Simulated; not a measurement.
**Geometry relaxation of CuB$_{9}$N$_{9}$ (part 2 of 2)**

CuB$_{9}$N$_{9}$ (slab, 19 atoms in the cell); DFT PBE, scalar-relativistic, plane waves, PAW, spin-polarised; cutoff 420 eV, 2×2×1 k-mesh, Fermi–Dirac smearing of 0.02 eV, collinear spins. It belongs to a series of runs on one base structure; here: end point B relaxed.

Geometry of the input (Å; fractional positions):
```
7.5300  0.0000  0.0000
-3.7650  6.5212  0.0000
0.0000  0.0000  12.0000
B  0.0000  0.0000  0.0833
N  0.2222  0.1111  0.0833
B  0.0000  0.3333  0.0833
N  0.2222  0.4444  0.0833
B  0.0000  0.6667  0.0833
N  0.2222  0.7778  0.0833
B  0.3333  0.0000  0.0833
N  0.5556  0.1111  0.0833
B  0.3333  0.3333  0.0833
N  0.5556  0.4444  0.0833
B  0.3333  0.6667  0.0833
N  0.5556  0.7778  0.0833
B  0.6667  0.0000  0.0833
N  0.8889  0.1111  0.0833
B  0.6667  0.3333  0.0833
N  0.8889  0.4444  0.0833
B  0.6667  0.6667  0.0833
N  0.8889  0.7778  0.0833
Cu 0.3704  0.7407  0.2625
```

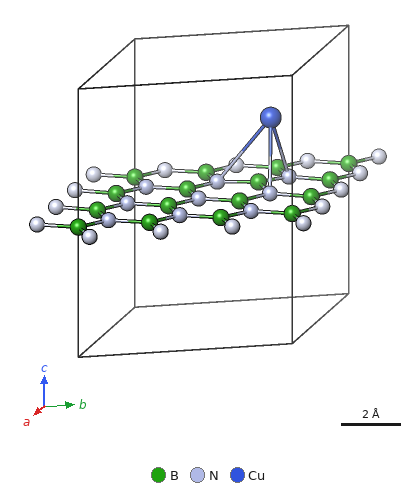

Figure 1. The geometry at step 4 of the log (ball-and-stick view of the cell of the calculation, with the vacuum cut short, seen slightly off an axis; neighbours outside the cell are drawn fainter).

```
Magnetization: 1.0000 μB (46.0000 up, 45.0000 down)
Absolute magnetization: 1.0841 μB (∫|ρ↑−ρ↓|, with the PAW one-centre terms)
Spin contamination: 0.0028 ħ² per cell (⟨S²⟩ above its minimum at these occupations)
Per-site moments (μB) at R_I (Å): [(8.32274077681467e-5, 0.5976282022453575), (0.0003706077097846159, 0.596569755681295), (9.205216831901509e-5, 0.5969557135188127), (0.01343492237401757, 0.5974751264649818), (0.0003807052156695283, 0.5966706148774258), (0.020076513666327407, 0.5981551019894615), (0.00025177288565562673, 0.596569755681295), (0.00031158764181107173, 0.5975570490080706), (9.205216831898662e-5, 0.5969557135188127), (0.0006087109584282251, 0.5973820238590748), (-0.0011641154374994538, 0.6001318978818485), (0.02007651366632739, 0.598155101989461), (0.00025177288565561497, 0.5965697556812953), (0.0003706077097846246, 0.5965697556812953), (2.4456528995876875e-5, 0.5975523117199154), (0.0006087109584282102, 0.5973820238590748), (0.0003807052156696272, 0.5966706148774261), (0.0004696590964072481, 0.5966706148774258), (0.18111647954230337, 0.9682135587312654)]
Free energy (F): -11503.610153 eV
Harris-Foulkes:  -11503.610153 eV  (|F-HF|=1.34e-9)
Internal energy: -11503.610153 eV  (E = F + TS)
E sigma→0 (E₀):  -11503.610153 eV
[...]
Fermi energy:    -0.629551 eV
--- Per-component energies (eV) ---
  E_band       = -1362.897385
  E_kinetic    = 1947.689981
  E_local      = -25556.413698  (includes V_loc(G=0)·N_el)
  E_nonlocal   = 928.000869
  E_hartree    = 11571.651598
  E_xc         = -913.440917
  E_vxc        = -1136.869802  (∫ρ·V_xc dr)
  E_paw        = -3540.800565  (= ΣΔE_a)
  E_vpaw       = -688.607099  (= ΣTr[D̂ρ^β])
  E_aug_tail   = 0.001174  (compensation charges beyond the density's cutoff)
  E_ewald      = 4059.701406
  E_smearing   = -0.000000  (= −TS)
  E_closure    = 0.000000  (closes the sum)
  Σ components = -11503.610153   (vs F -11503.610153, Δ=0.00e0)
--- Forces (eV/Å), atoms counted from 1 ---
  atom   1  B      0.00000000    -0.00029457     0.00185688
  atom   2  N     -0.00235015     0.00050932    -0.00434106
  atom   3  B     -0.00353570     0.00282060     0.00193719
  atom   4  N      0.00000000    -0.00756254     0.00413791
  atom   5  B      0.00175088    -0.00337914     0.00039040
  atom   6  N     -0.00706679     0.00369470     0.00519961
  atom   7  B      0.00378719     0.00047225     0.00153473
  atom   8  N      0.00000000    -0.00607480    -0.00033505
  atom   9  B      0.00353570     0.00282060     0.00193719
  atom  10  N     -0.00622724     0.00362492    -0.00052478
  atom  11  B      0.00000000    -0.00048240    -0.00739171
  atom  12  N      0.00706679     0.00369470     0.00519961
  atom  13  B     -0.00378719     0.00047225     0.00153473
  atom  14  N      0.00235015     0.00050932    -0.00434106
  atom  15  B      0.00000000    -0.00006376    -0.00105612
  atom  16  N      0.00622724     0.00362492    -0.00052478
  atom  17  B     -0.00175088    -0.00337914     0.00039040
  atom  18  N      0.00000000     0.00091911    -0.00293466
  atom  19  Cu     0.00000000    -0.00191637    -0.00267408
  max |Σ_I F_I| component: 9.99e-6 eV/Å
--- Relaxed structure (7 steps of the walk, 7 accepted, 0 SCFs on fresh bases) ---
  F+E_penalty+E_count = -11503.61015323 eV   max|allowed force component| = 7.563e-3 eV/Å
  atoms:
    - { symbol: B, position: [0.0012228956260741145, 0.0024457912521482594, 0.08101104735564695] }
    - { symbol: N, position: [0.22339067888683833, 0.11352843976680907, 0.08083800828724119] }
    - { symbol: B, position: [0.0008582672331339247, 0.3354408943370894, 0.08167930569495002] }
    - { symbol: N, position: [0.22296191579776165, 0.44592383159552335, 0.08260169927614504] }
    - { symbol: B, position: [0.0005968262712949257, 0.6689147947650819, 0.08201411315847196] }
    - { symbol: N, position: [0.22294664646562445, 0.7806636498595546, 0.083324687365454] }
    - { symbol: B, position: [0.33467488831557757, 0.003047321999694972, 0.08190689416025246] }
    - { symbol: N, position: [0.5568152361345523, 0.11363047226910465, 0.08165061398943245] }
    - { symbol: B, position: [0.3345826271039554, 0.3354408943370894, 0.08167930569495002] }
    - { symbol: N, position: [0.5567935843851918, 0.4468393656916892, 0.08179618406561419] }
    - { symbol: B, position: [0.33439240343241494, 0.6687848068648298, 0.08819786017441969] }
    - { symbol: N, position: [0.55771700339393, 0.7806636498595546, 0.083324687365454] }
    - { symbol: B, position: [0.6683724336841174, 0.003047321999694972, 0.08190689416025246] }
    - { symbol: N, position: [0.8901377608799707, 0.11352843976680907, 0.08083800828724119] }
    - { symbol: B, position: [0.6679060815415405, 0.33581216308308104, 0.08168515451814101] }
    - { symbol: N, position: [0.8900457813064975, 0.4468393656916892, 0.08179618406561419] }
    - { symbol: B, position: [0.6683179684937868, 0.6689147947650819, 0.08201411315847196] }
    - { symbol: N, position: [0.8901222320897537, 0.7802444641795075, 0.08104183418553702] }
    - { symbol: Cu, position: [0.3485153139579839, 0.6970306279159678, 0.2831933450367101] }
```

## Trajectory as extended XYZ (Å, eV, eV/Å), 7 frames, from step=1 to step=7
```
19
Lattice="7.5300 0.0000 0.0000 -3.7650 6.5212 0.0000 0.0000 0.0000 12.0000" Properties=species:S:1:pos:R:3:forces:R:3 step=1 energy=-11503.54283
B     0.0000    0.0000    1.0000    0.0000   0.0289   0.0276
N     1.2550    0.7246    1.0000    0.0360  -0.0534  -0.0216
B    -1.2550    2.1737    1.0000   -0.0242  -0.0326   0.0104
N     0.0000    2.8983    1.0000    0.0000  -0.2583  -0.2829
B    -2.5100    4.3474    1.0000   -0.2647  -0.1613   0.0056
N    -1.2550    5.0720    1.0000   -0.2636   0.1684  -0.2491
B     2.5100    0.0000    1.0000   -0.0939   0.3175   0.0133
N     3.7650    0.7246    1.0000    0.0000  -0.0537  -0.0878
B     1.2550    2.1737    1.0000    0.0242  -0.0326   0.0104
N     2.5100    2.8983    1.0000   -0.0215   0.0502  -0.0271
B     0.0000    4.3474    1.0000    0.0000  -0.3677   0.4355
N     1.2550    5.0720    1.0000    0.2636   0.1684  -0.2491
B     5.0200    0.0000    1.0000    0.0939   0.3175   0.0133
N     6.2750    0.7246    1.0000   -0.0360  -0.0534  -0.0216
B     3.7650    2.1737    1.0000    0.0000   0.0546   0.0248
N     5.0200    2.8983    1.0000    0.0215   0.0502  -0.0271
B     2.5100    4.3474    1.0000    0.2647  -0.1613   0.0056
N     3.7650    5.0720    1.0000    0.0000  -0.0075  -0.0123
Cu    0.0000    4.8305    3.1500    0.0000   0.0257   0.4315
19
Lattice="7.5300 0.0000 0.0000 -3.7650 6.5212 0.0000 0.0000 0.0000 12.0000" Properties=species:S:1:pos:R:3:forces:R:3 step=2 energy=-11503.58881
B     0.0000   -0.0001    0.9891    0.0000   0.0114  -0.0253
N     1.2546    0.7244    0.9829    0.0237  -0.0334  -0.0036
B    -1.2559    2.1720    0.9852    0.0302   0.0177   0.0126
N     0.0000    2.8928    0.9876    0.0000  -0.0974  -0.0124
B    -2.5134    4.3459    0.9957   -0.0638  -0.0452   0.0048
N    -1.2580    5.0736    1.0101   -0.1689   0.1034  -0.0432
B     2.5089    0.0040    0.9949   -0.0332   0.0808  -0.0289
N     3.7650    0.7262    0.9846    0.0000  -0.0438   0.0037
B     1.2559    2.1720    0.9852   -0.0302   0.0177   0.0126
N     2.5102    2.8981    0.9899   -0.0070   0.0220  -0.0086
B     0.0000    4.3433    1.0629    0.0000  -0.1804  -0.0828
N     1.2580    5.0736    1.0101    0.1689   0.1034  -0.0432
B     5.0211    0.0040    0.9949    0.0332   0.0808  -0.0289
N     6.2754    0.7244    0.9829   -0.0237  -0.0334  -0.0036
B     3.7650    2.1748    0.9879    0.0000   0.0244   0.0022
N     5.0198    2.8981    0.9899    0.0070   0.0220  -0.0086
B     2.5134    4.3459    0.9957    0.0638  -0.0452   0.0048
N     3.7650    5.0720    0.9893    0.0000  -0.0015  -0.0047
Cu    0.0000    4.8338    3.2311    0.0000  -0.0033   0.2537
19
Lattice="7.5300 0.0000 0.0000 -3.7650 6.5212 0.0000 0.0000 0.0000 12.0000" Properties=species:S:1:pos:R:3:forces:R:3 step=3 energy=-11503.59977
B     0.0000    0.0013    0.9751    0.0000  -0.0022   0.0284
N     1.2544    0.7256    0.9726    0.0014   0.0035  -0.0199
B    -1.2556    2.1729    0.9837   -0.0038   0.0058  -0.0179
N     0.0000    2.8912    0.9912    0.0000   0.0290   0.0600
B    -2.5155    4.3466    0.9935    0.0253   0.0051  -0.0053
N    -1.2614    5.0763    1.0136    0.0023   0.0058  -0.0064
B     2.5078    0.0069    0.9860    0.0162  -0.0216   0.0247
N     3.7650    0.7273    0.9777    0.0000  -0.0102  -0.0110
B     1.2556    2.1729    0.9837    0.0038   0.0058  -0.0179
N     2.5102    2.8994    0.9866   -0.0031  -0.0062   0.0091
B     0.0000    4.3421    1.0803    0.0000   0.0175  -0.1641
N     1.2614    5.0763    1.0136   -0.0023   0.0058  -0.0064
B     5.0222    0.0069    0.9860   -0.0162  -0.0216   0.0247
N     6.2756    0.7256    0.9726   -0.0014   0.0035  -0.0199
B     3.7650    2.1764    0.9821    0.0000  -0.0077   0.0045
N     5.0198    2.8994    0.9866    0.0031  -0.0062   0.0091
B     2.5155    4.3466    0.9935   -0.0253   0.0051  -0.0053
N     3.7650    5.0734    0.9802    0.0000   0.0058  -0.0130
Cu    0.0000    4.8115    3.2911    0.0000  -0.0173   0.1266
19
Lattice="7.5300 0.0000 0.0000 -3.7650 6.5212 0.0000 0.0000 0.0000 12.0000" Properties=species:S:1:pos:R:3:forces:R:3 step=4 energy=-11503.60601
B     0.0000    0.0032    0.9726    0.0000  -0.0007   0.0161
N     1.2543    0.7276    0.9696    0.0018   0.0008  -0.0120
B    -1.2557    2.1749    0.9811   -0.0044   0.0161  -0.0096
N     0.0000    2.8943    0.9899    0.0000   0.0071   0.0474
B    -2.5151    4.3488    0.9901    0.0269  -0.0030   0.0002
N    -1.2606    5.0780    1.0095   -0.0165   0.0078  -0.0009
B     2.5079    0.0084    0.9837    0.0252  -0.0180   0.0240
N     3.7650    0.7290    0.9770    0.0000  -0.0164  -0.0095
B     1.2557    2.1749    0.9811    0.0044   0.0161  -0.0096
N     2.5103    2.9012    0.9845   -0.0119   0.0049   0.0048
B     0.0000    4.3452    1.0716    0.0000   0.0192  -0.0970
N     1.2606    5.0780    1.0095    0.0165   0.0078  -0.0009
B     5.0221    0.0084    0.9837   -0.0252  -0.0180   0.0240
N     6.2757    0.7276    0.9696   -0.0018   0.0008  -0.0120
B     3.7650    2.1780    0.9807    0.0000  -0.0070  -0.0002
N     5.0197    2.9012    0.9845    0.0119   0.0049   0.0048
B     2.5151    4.3488    0.9901   -0.0269  -0.0030   0.0002
N     3.7650    5.0754    0.9769    0.0000   0.0018  -0.0097
Cu    0.0000    4.7759    3.3444    0.0000  -0.0212   0.0403
19
Lattice="7.5300 0.0000 0.0000 -3.7650 6.5212 0.0000 0.0000 0.0000 12.0000" Properties=species:S:1:pos:R:3:forces:R:3 step=5 energy=-11503.60892
B     0.0000    0.0089    0.9715    0.0000  -0.0029  -0.0276
N     1.2548    0.7332    0.9663    0.0005   0.0042   0.0182
B    -1.2559    2.1808    0.9789   -0.0115  -0.0122   0.0233
N     0.0000    2.9006    0.9945    0.0000   0.0314  -0.0410
B    -2.5139    4.3548    0.9859   -0.0238  -0.0009  -0.0011
N    -1.2607    5.0839    1.0029    0.0330  -0.0233  -0.0080
B     2.5088    0.0128    0.9832   -0.0207   0.0210  -0.0205
N     3.7650    0.7335    0.9763    0.0000   0.0208   0.0168
B     1.2559    2.1808    0.9789    0.0115  -0.0122   0.0233
N     2.5100    2.9070    0.9828    0.0039  -0.0055  -0.0109
B     0.0000    4.3532    1.0550    0.0000   0.0009   0.0472
N     1.2607    5.0839    1.0029   -0.0330  -0.0233  -0.0080
B     5.0212    0.0128    0.9832    0.0207   0.0210  -0.0205
N     6.2752    0.7332    0.9663   -0.0005   0.0042   0.0182
B     3.7650    2.1830    0.9795    0.0000  -0.0016  -0.0022
N     5.0200    2.9070    0.9828   -0.0039  -0.0055  -0.0109
B     2.5139    4.3548    0.9859    0.0238  -0.0009  -0.0011
N     3.7650    5.0809    0.9718    0.0000  -0.0026   0.0178
Cu    0.0000    4.6736    3.4015    0.0000  -0.0124  -0.0131
19
Lattice="7.5300 0.0000 0.0000 -3.7650 6.5212 0.0000 0.0000 0.0000 12.0000" Properties=species:S:1:pos:R:3:forces:R:3 step=6 energy=-11503.60958
B     0.0000    0.0149    0.9747    0.0000   0.0037   0.0002
N     1.2546    0.7394    0.9725    0.0027  -0.0001   0.0008
B    -1.2567    2.1865    0.9829    0.0118   0.0004  -0.0070
N     0.0000    2.9067    0.9921    0.0000  -0.0071  -0.0116
B    -2.5142    4.3609    0.9863    0.0034   0.0065  -0.0038
N    -1.2608    5.0901    0.9994   -0.0034   0.0038  -0.0067
B     2.5086    0.0193    0.9845   -0.0052  -0.0071  -0.0041
N     3.7650    0.7399    0.9817    0.0000   0.0073   0.0004
B     1.2567    2.1865    0.9829   -0.0118   0.0004  -0.0070
N     2.5102    2.9130    0.9845    0.0059  -0.0030   0.0000
B     0.0000    4.3603    1.0555    0.0000  -0.0078   0.0224
N     1.2608    5.0901    0.9994    0.0034   0.0038  -0.0067
B     5.0214    0.0193    0.9845    0.0052  -0.0071  -0.0041
N     6.2754    0.7394    0.9725   -0.0027  -0.0001   0.0008
B     3.7650    2.1889    0.9833    0.0000   0.0030  -0.0031
N     5.0198    2.9130    0.9845   -0.0059  -0.0030   0.0000
B     2.5142    4.3609    0.9863   -0.0034   0.0065  -0.0038
N     3.7650    5.0870    0.9752    0.0000  -0.0001  -0.0013
Cu    0.0000    4.5628    3.3672    0.0000  -0.0001   0.0346
19
Lattice="7.5300 0.0000 0.0000 -3.7650 6.5212 0.0000 0.0000 0.0000 12.0000" Properties=species:S:1:pos:R:3:forces:R:3 step=7 energy=-11503.61015
B     0.0000    0.0159    0.9721    0.0000  -0.0003   0.0019
N     1.2547    0.7403    0.9701   -0.0024   0.0005  -0.0043
B    -1.2565    2.1875    0.9802   -0.0035   0.0028   0.0019
N     0.0000    2.9079    0.9912    0.0000  -0.0076   0.0041
B    -2.5140    4.3621    0.9842    0.0018  -0.0034   0.0004
N    -1.2604    5.0908    0.9999   -0.0071   0.0037   0.0052
B     2.5086    0.0199    0.9829    0.0038   0.0005   0.0015
N     3.7650    0.7410    0.9798    0.0000  -0.0061  -0.0003
B     1.2565    2.1875    0.9802    0.0035   0.0028   0.0019
N     2.5103    2.9139    0.9816   -0.0062   0.0036  -0.0005
B     0.0000    4.3613    1.0584    0.0000  -0.0005  -0.0074
N     1.2604    5.0908    0.9999    0.0071   0.0037   0.0052
B     5.0214    0.0199    0.9829   -0.0038   0.0005   0.0015
N     6.2753    0.7403    0.9701    0.0024   0.0005  -0.0043
B     3.7650    2.1899    0.9802    0.0000  -0.0001  -0.0011
N     5.0197    2.9139    0.9816    0.0062   0.0036  -0.0005
B     2.5140    4.3621    0.9842   -0.0018  -0.0034   0.0004
N     3.7650    5.0881    0.9725    0.0000   0.0009  -0.0029
Cu    0.0000    4.5455    3.3983    0.0000  -0.0019  -0.0027
```

The PBE relaxation behind this (19 atoms in its input) needed 38 s of wall time on 2 threads of Intel Xeon Platinum 8488C (Sapphire Rapids), with a peak memory of 1.1 GiB. The command was `dft run input.yaml --threads 2 --pin off --max-ram 5120MiB --backend cpu --events-out ev --progress --plain --runs-dir out`. The host was shared with other jobs. The program was a development build.
